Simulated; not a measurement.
Pt (P6_3/mmc, No. 194): coordinates from a relaxation with DFT, r2SCAN, plane waves (500 eV) with PAW, scalar-relativistic; the starting structure was generated, so it need not be a known form of this composition.

```
CELL_PARAMETERS angstrom
2.73333 0.00000 0.00000
-1.36667 2.36714 0.00000
0.00000 0.00000 4.76342
ATOMIC_POSITIONS crystal
Pt 0.33333 0.66667 0.25000
Pt 0.66667 0.33333 0.75000
```

Question: What will a HAADF-like image along [100] show? The image is simulated as a sum over atoms of Z^1.7, blurred by a 1.30 Å probe (no channelling).

Answer: The columns repeat on a rectangular net of 2.37 × 4.76 Å (plane group p2mg). All columns are alike (Pt). The shortest distance between visible columns is 2.37 Å in projection. Along the beam the structure repeats every 2.73 Å (by the cell; the image doesn't show it).

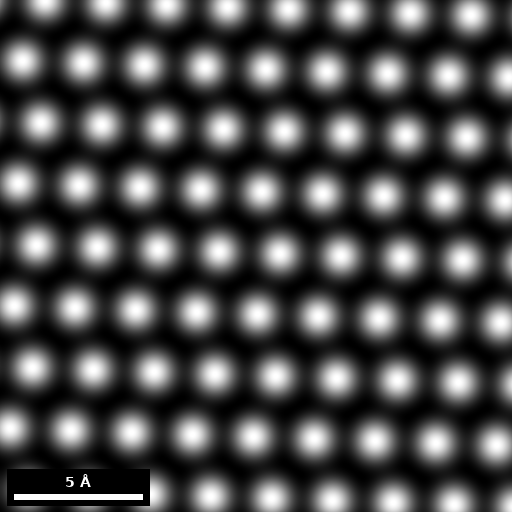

The simulated image.

Time and hardware: a run of the r2SCAN relaxation behind this (2 atoms in its input) took 2.5 min on 2 threads of Arm Neoverse V1, with a peak memory of 0.68 GiB. The host was shared with other jobs. The program was a development build.
